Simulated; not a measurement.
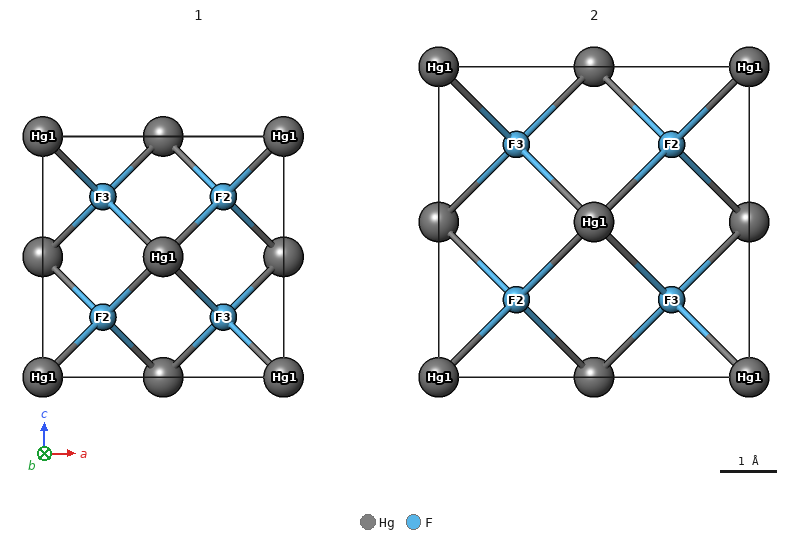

Two geometries of crystalline HgF$_{2}$ (built on the fluorite type), drawn at one scale. One is the start of a relaxation, the other its converged end. Style: ball-and-stick. Shown: the conventional cell (4 times the calculation's cell), along the b axis. Lengths and directions refer to the drawn axes.

All numbers below come from DFT, PBE, plane waves, PAW. Set-up: plane-wave cutoff 420 eV; k-point mesh 10 × 10 × 10; occupations fermi dirac; smearing width 0.02 eV; no spin polarisation; cell and atoms relaxed; force threshold 0.005 eV/Å.

Which of the two is the end point?

Answer. Structure 2 is the relaxed one. The atoms keep their places relative to the cell (all moves are under 0.005 Å). Cell: a = b = c 4.378 → 5.644 Å (+28.9 %). Volume +114.3 %. Among the contacts that change: Hg1–F2 1.896 → 2.444 Å. The space group stays Fm-3m (No. 225). Over 12 accepted moves (16 points after the start) the energy falls by 15.209 eV per cell of the calculation. All forces vanish by symmetry, so only the cell relaxes. The pressure goes from 422.27 to 0.00 GPa. The SCF was repeated 4 times at an unchanged geometry on a basis and grid sized afresh for the cell, which shifted the energy by 1.356 eV per cell of the calculation at most.

Run time: the PBE relaxation behind this (3 atoms in its input) took 27 s on 2 threads of Arm Neoverse N1, with a peak memory of 0.35 GiB. Launch command: `dft run input.yaml --threads 2 --pin off --max-ram 2211MiB --backend cpu --events-out ev --progress --plain --runs-dir out`. The host was shared with other jobs. The program was a development build.
